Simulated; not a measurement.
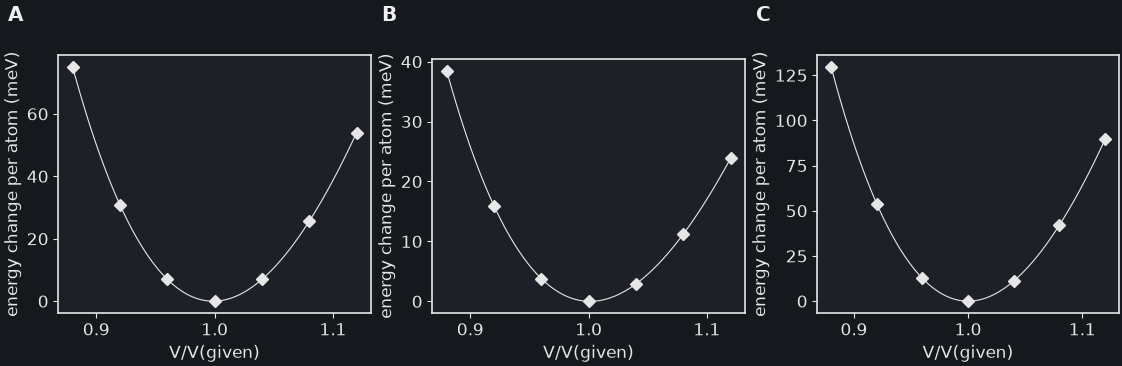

Each panel shows the energy change per atom against V/V(given) for one of these solids: B, Fd-3m (No. 227), 8.5 Å³/atom; C, P6_3/mmc (No. 194), 15.9 Å³/atom; Cl, Cmce (No. 64), 56.0 Å³/atom.

Method: plane-wave DFT, scalar-relativistic PAW made under PBE with cores redone for the functional, no dispersion; the given relaxed cell is scaled uniformly, energy at zero smearing counts from the unscaled cell, pressure at the given Fermi-Dirac smearing is positive in compression. Level: BLYP, no spin polarisation.

Q: Match the panels to the solids.

A: A is B (energy change per atom from 0.00 meV to 75.02 meV, V0 8.532 Å³/atom, B0 164 GPa); B is Cl (energy change per atom from 0.00 meV to 38.51 meV, V0 56.07 Å³/atom, B0 11.9 GPa); C is C (energy change per atom from 0 meV to 130 meV, V0 15.87 Å³/atom, B0 150 GPa).

For C, limits of the calculation: bonds stretch with the cell, so the curve is stiffer than the relaxed crystal; no dispersion: the cell expands far past the measured one.

For Cl, limits of the calculation: bonds stretch with the cell, so the curve is stiffer than the relaxed crystal; no dispersion: the cell expands far past the measured one.

Timing: 21 timed runs behind this (BLYP equation of state; inputs of 2 to 4 atoms) took 0.48 to 6.6 s of wall time each (median 1.2 s), on 2 to 4 threads (processor not recorded). The program was a development build.
